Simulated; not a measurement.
**What a change does: single-point calculation on Pt**

System: Pt (P6₃/mmc, 4 atoms in the cell).
Method of the first run: DFT, PBE, plane waves (420 eV) with PAW, scalar-relativistic, spin-polarised.

Text and figures count atoms from 1; the logs count them from 0 in places.

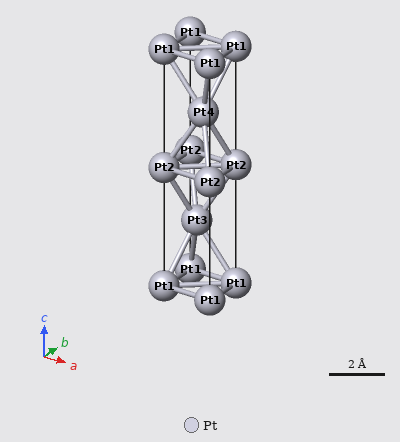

The structure (ball-and-stick view of the cell of the calculation, seen slightly off an axis; atoms are numbered from 1 in the order of the input). Near neighbours in the crystal (not all of them lie inside the picture): Pt has 12 Pt at 2.67 to 2.72 Å.

### Input, the first run
```yaml
crystal:
  lattice:
    - [2.6671449559, 0.0, 0.0]
    - [-1.3335724779, 2.3098152873, 0.0]
    - [0.0, 0.0, 8.9665430879]
  atoms:
    - { symbol: Pt, position: [1.0, 0.0, 0.0], spin: 1.0 }
    - { symbol: Pt, position: [1.0, 0.0, 0.5], spin: 1.0 }
    - { symbol: Pt, position: [0.3333333333, 0.6666666667, 0.25], spin: 1.0 }
    - { symbol: Pt, position: [0.6666666667, 0.3333333333, 0.75], spin: 1.0 }
hamiltonian:
  xc: pbe
  pseudopotentials:
    kind: paw
    paw:
      Pt: "pseudopotentials/Pt.paw"
basis:
  ecutwfc: 420
  fft_grid_basis: typed
kpoints:
  mp_grid: { grid: [17, 17, 5], shift: [0, 0, 0] }
magnetization:
  spin_polarized: true
scf:
  occupations: { method: fermi_dirac, width: 0.05 }
output:
  stress: true
```

Hardware: 2 threads of an Arm (aarch64) CPU, shared host.

### Output, shortened to warnings, some set-up lines, iterations and results (the first run)
```
WARN: the starting moments were not kept: the SCF closed with an absolute magnetisation of 1.1e-5 μB, where they sum to 4 μB in size (4 sites). That is at most 0.1 of that sum. Measured as dr2_m measures the in/out step, that magnetisation stands 1.7e-11 eV from none, at or under the dr2_threshold of 1.0e-7 eV: it is no larger than a step whose dr2_m would equal this threshold. The system may …
Basis set: ecut = 420 eV, 1091 PW (Γ)
Symmetry: 24 space group operations
k-points: 99 of 1445
Initial density: superposition of atomic densities (chi_scale 0.1, normalization cell)
[...]
SCF iter   1: F=—  HF=-50092.075059 eV  |F-HF|=—  |Δ(HF+E_count)|=         —  Δρ=7.41e-2 (↑7.41e-2 ↓3.47e-2)  dr2=3.07e0  dr2_m=8.90e-1  M=0.672 μB ∫|m|=0.672 μB  β_m=0.30  …
SCF iter   2: F=—  HF=-50091.527208 eV  |F-HF|=—  |Δ(HF+E_count)|=   5.48e-1  Δρ=5.40e-2 (↑5.40e-2 ↓2.59e-2)  dr2=1.58e0  dr2_m=4.83e-1  M=0.551 μB ∫|m|=0.551 μB  β_m=0.65  …
SCF iter   3: F=—  HF=-50091.074592 eV  |F-HF|=—  |Δ(HF+E_count)|=   4.53e-1  Δρ=5.87e-3 (↑5.36e-3 ↓5.87e-3)  dr2=1.56e-2  dr2_m=6.73e-3  M=0.109 μB ∫|m|=0.121 μB  β_m=0.82  …
SCF iter   4: F=—  HF=-50091.065063 eV  |F-HF|=—  |Δ(HF+E_count)|=   9.53e-3  Δρ=8.03e-4 (↑8.03e-4 ↓3.81e-4)  dr2=4.87e-4  dr2_m=7.70e-5  M=0.016 μB ∫|m|=0.020 μB  β_m=0.84  …
SCF iter   5: F=—  HF=-50091.064528 eV  |F-HF|=—  |Δ(HF+E_count)|=   5.35e-4  Δρ=3.11e-4 (↑2.75e-4 ↓3.11e-4)  dr2=4.17e-5  dr2_m=2.57e-5  M=0.007 μB ∫|m|=0.010 μB  β_m=0.92  …
SCF iter   6: F=—  HF=-50091.064566 eV  |F-HF|=—  |Δ(HF+E_count)|=   3.84e-5  Δρ=5.38e-5 (↑3.85e-5 ↓5.38e-5)  dr2=2.79e-6  dr2_m=1.55e-7  M=0.000 μB ∫|m|=0.001 μB  β_m=0.96  …
SCF iter   7: F=—  HF=-50091.064566 eV  |F-HF|=—  |Δ(HF+E_count)|=   8.34e-8  Δρ=8.63e-6 (↑8.63e-6 ↓7.83e-6)  dr2=9.46e-8  dr2_m=3.51e-9  M=0.000 μB ∫|m|=0.000 μB  β_m=0.98  …
SCF iter   8: F=—  HF=-50091.064566 eV  |F-HF|=—  |Δ(HF+E_count)|=   5.57e-8  Δρ=2.32e-6 (↑2.32e-6 ↓2.14e-6)  dr2=1.09e-8  dr2_m=1.55e-10  M=0.000 μB ∫|m|=0.000 μB  β_m=0.99  …
SCF iter   9: F=-50091.064566 eV  HF=-50091.064566 eV  |F-HF|=8.93e-9  |Δ(HF+E_count)|=  2.04e-10  Δρ=1.65e-6 (↑1.63e-6 ↓1.65e-6)  dr2=9.89e-9  dr2_m=5.58e-12  M=-0.000 μB …
SCF 1 converged in 9 iterations: F = -50091.064566 eV  dr2 = 9.89e-9
WARN: the starting moments were not kept: the SCF closed with an absolute magnetisation of 1.1e-5 μB, where they sum to 4 μB in size (4 sites). That is at most 0.1 of that sum. Measured as dr2_m measures the in/out step, that magnetisation stands 1.7e-11 eV from none, at or under the dr2_threshold …
SCF converged after 9 iterations
Magnetization: -0.0000 μB (36.0000 up, 36.0000 down)
Absolute magnetization: 0.0000 μB (∫|ρ↑−ρ↓|, with the PAW one-centre terms)
Spin contamination: 0.0000 ħ² per cell (⟨S²⟩ above its minimum at these occupations)
Per-site moments (μB) at R_I (Å): [(-2.7123681595202124e-6, 1.100197294288524), (-2.712368159508144e-6, 1.100197294288524), (-2.6202441245811195e-6, 1.100197294288524), (-2.6202441247828976e-6, 1.100197294288524)]
Free energy (F): -50091.064566 eV
Harris-Foulkes:  -50091.064566 eV  (|F-HF|=8.93e-9)
Internal energy: -50091.013257 eV  (E = F + TS)
E sigma→0 (E₀):  -50091.038912 eV
Entropy (-TS):   -0.051309 eV (-12.827 meV/atom)
Fermi energy:    26.277007 eV
--- Per-component energies (eV) ---
  E_band       = -339.345695
  E_kinetic    = 2569.899123
  E_local      = -5382.362008  (includes V_loc(G=0)·N_el)
  E_nonlocal   = 799.867413
  E_hartree    = 2025.579250
  E_xc         = -1054.573138
  E_vxc        = -1221.505518  (∫ρ·V_xc dr)
[...]
```

For the second run the input was changed thus:
```diff
-    - [2.6671449559, 0.0, 0.0]
-    - [-1.3335724779, 2.3098152873, 0.0]
-    - [0.0, 0.0, 8.9665430879]
+    - [2.8904030257, 0.0, 0.0]
+    - [-1.4452015128, 2.5031624474, 0.0]
+    - [0.0, 0.0, 9.717103382]
```

What does this change do to the results?

With the same functional and potentials, the second run lies 91.8 meV per atom lower. The pressure goes from 44.36 to −20.38 GPa. The volume per atom goes from 13.81 to 17.58 Å³. The SCF takes 11 iterations against 9. The plane waves at Γ go from 1091 to 1377.

### Output, shortened to warnings, some set-up lines, iterations and results (the second run)
```
WARN: the starting moments were not kept: the SCF closed with an absolute magnetisation of 5.1e-5 μB, where they sum to 4 μB in size (4 sites). That is at most 0.1 of that sum. Measured as dr2_m measures the in/out step, that magnetisation stands 3.3e-10 eV from none, at or under the dr2_threshold of 1.0e-7 eV: it is no larger than a step whose dr2_m would equal this threshold. The system may …
Basis set: ecut = 420 eV, 1377 PW (Γ)
Symmetry: 24 space group operations
k-points: 99 of 1445
Initial density: superposition of atomic densities (chi_scale 0.1, normalization cell)
[...]
SCF iter   1: F=—  HF=-50091.707387 eV  |F-HF|=—  |Δ(HF+E_count)|=         —  Δρ=5.53e-2 (↑5.53e-2 ↓2.50e-2)  dr2=3.31e0  dr2_m=4.76e-1  M=1.384 μB ∫|m|=1.386 μB  β_m=0.30  …
SCF iter   2: F=—  HF=-50091.578143 eV  |F-HF|=—  |Δ(HF+E_count)|=   1.29e-1  Δρ=4.07e-2 (↑4.07e-2 ↓1.87e-2)  dr2=1.72e0  dr2_m=2.72e-1  M=1.239 μB ∫|m|=1.246 μB  β_m=0.65  …
SCF iter   3: F=—  HF=-50091.436420 eV  |F-HF|=—  |Δ(HF+E_count)|=   1.42e-1  Δρ=6.91e-3 (↑6.19e-3 ↓6.91e-3)  dr2=2.50e-2  dr2_m=1.44e-2  M=0.655 μB ∫|m|=0.702 μB  β_m=0.82  …
SCF iter   4: F=—  HF=-50091.433115 eV  |F-HF|=—  |Δ(HF+E_count)|=   3.30e-3  Δρ=2.96e-3 (↑2.96e-3 ↓1.81e-3)  dr2=2.16e-3  dr2_m=3.29e-3  M=0.363 μB ∫|m|=0.395 μB  β_m=0.91  …
SCF iter   5: F=—  HF=-50091.431477 eV  |F-HF|=—  |Δ(HF+E_count)|=   1.64e-3  Δρ=1.80e-3 (↑1.16e-3 ↓1.80e-3)  dr2=4.02e-4  dr2_m=1.37e-3  M=0.248 μB ∫|m|=0.270 μB  β_m=0.96  …
SCF iter   6: F=—  HF=-50091.431317 eV  |F-HF|=—  |Δ(HF+E_count)|=   1.60e-4  Δρ=3.44e-4 (↑3.00e-4 ↓3.44e-4)  dr2=1.38e-4  dr2_m=2.34e-6  M=-0.003 μB ∫|m|=0.004 μB  β_m=0.98  …
SCF iter   7: F=—  HF=-50091.431629 eV  |F-HF|=—  |Δ(HF+E_count)|=   3.12e-4  Δρ=1.47e-4 (↑1.47e-4 ↓1.19e-4)  dr2=6.27e-6  dr2_m=9.47e-6  M=0.019 μB ∫|m|=0.021 μB  β_m=0.99  …
SCF iter   8: F=—  HF=-50091.431634 eV  |F-HF|=—  |Δ(HF+E_count)|=   5.27e-6  Δρ=2.23e-5 (↑1.52e-5 ↓2.23e-5)  dr2=6.12e-7  dr2_m=1.00e-7  M=0.003 μB ∫|m|=0.003 μB  β_m=0.99  …
SCF iter   9: F=—  HF=-50091.431635 eV  |F-HF|=—  |Δ(HF+E_count)|=   1.58e-7  Δρ=4.16e-6 (↑4.14e-6 ↓4.16e-6)  dr2=5.75e-8  dr2_m=8.40e-10  M=-0.000 μB ∫|m|=0.000 μB  β_m=1.00 …
SCF iter  10: F=—  HF=-50091.431635 eV  |F-HF|=—  |Δ(HF+E_count)|=   1.92e-8  Δρ=1.60e-6 (↑1.47e-6 ↓1.60e-6)  dr2=1.13e-8  dr2_m=4.66e-11  M=-0.000 μB ∫|m|=0.000 μB  β_m=1.00 …
SCF iter  11: F=-50091.431635 eV  HF=-50091.431635 eV  |F-HF|=2.23e-8  |Δ(HF+E_count)|=  5.53e-10  Δρ=2.05e-6 (↑2.05e-6 ↓2.03e-6)  dr2=2.39e-8  dr2_m=3.61e-12  M=0.000 μB …
SCF 1 converged in 11 iterations: F = -50091.431635 eV  dr2 = 2.39e-8
WARN: the starting moments were not kept: the SCF closed with an absolute magnetisation of 5.1e-5 μB, where they sum to 4 μB in size (4 sites). That is at most 0.1 of that sum. Measured as dr2_m measures the in/out step, that magnetisation stands 3.3e-10 eV from none, at or under the dr2_threshold …
SCF converged after 11 iterations
Magnetization: 0.0000 μB (36.0000 up, 36.0000 down)
Absolute magnetization: 0.0001 μB (∫|ρ↑−ρ↓|, with the PAW one-centre terms)
Spin contamination: 0.0000 ħ² per cell (⟨S²⟩ above its minimum at these occupations)
Per-site moments (μB) at R_I (Å): [(1.2183222545193396e-5, 1.1922912480937229), (1.2183222545182777e-5, 1.1922912480937229), (1.246141317912715e-5, 1.1922912480937229), (1.2461413179164954e-5, 1.1922912480937229)]
Free energy (F): -50091.431635 eV
Harris-Foulkes:  -50091.431635 eV  (|F-HF|=2.23e-8)
Internal energy: -50091.356186 eV  (E = F + TS)
E sigma→0 (E₀):  -50091.393910 eV
Entropy (-TS):   -0.075449 eV (-18.862 meV/atom)
Fermi energy:    19.002989 eV
--- Per-component energies (eV) ---
  E_band       = -781.050943
  E_kinetic    = 2534.590973
  E_local      = -6652.134251  (includes V_loc(G=0)·N_el)
  E_nonlocal   = 800.461097
  E_hartree    = 2444.826892
  E_xc         = -1040.080614
  E_vxc        = -1201.763323  (∫ρ·V_xc dr)
[...]
```

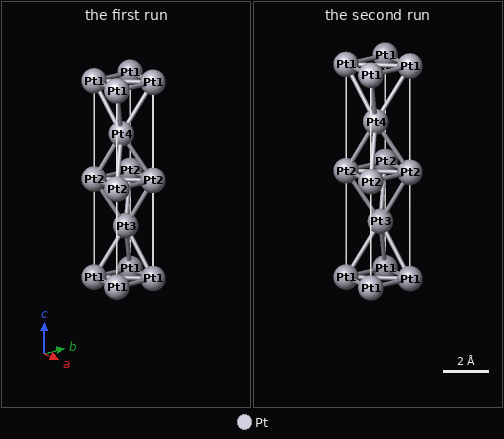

The two input geometries at one scale (ball-and-stick view of the cell of the calculation, seen slightly off an axis). The atoms keep their places relative to the cell (all moves are under 0.005 Å). The drawn cell changes as follows: a = b 2.667 → 2.890 Å (+8.4 %), c 8.967 → 9.717 Å (+8.4 %); the volume changes by +27.3 %. Among the contacts that change: Pt1–Pt3 2.720 → 2.947 Å, Pt1–Pt1 2.667 → 2.890 Å.

### The two runs side by side

```tsv
quantity	the first run	the second run
outcome	converged	converged
free energy per atom (eV)	−12522.7661	−12522.8579
energy per atom, smearing taken to zero (eV)	−12522.7597	−12522.8485
net moment of the cell (μB)	0.00	0.00
absolute moment of the cell (μB)	0.00	0.00
pressure (GPa)	44.36	−20.38
volume per atom (Å³)	13.81	17.58
SCF iterations	9	11
irreducible k-points	99	99
plane waves at Γ	1091	1377
wall time (shared host)	12 s	20 s
```

For both runs: Warnings: starting moments were lost or changed. Spin–orbit coupling is left out, which matters for Pt. For the first run: The cell is under a pressure of 44 GPa at this level, so it is not at its volume of zero pressure. For the second run: The cell is under a tension of 20 GPa at this level, so it is not at its volume of zero pressure.

Hardware for the timed run behind this: 2 threads of Intel Xeon 6975P-C (Granite Rapids). The machine was shared, and the program was a development build.
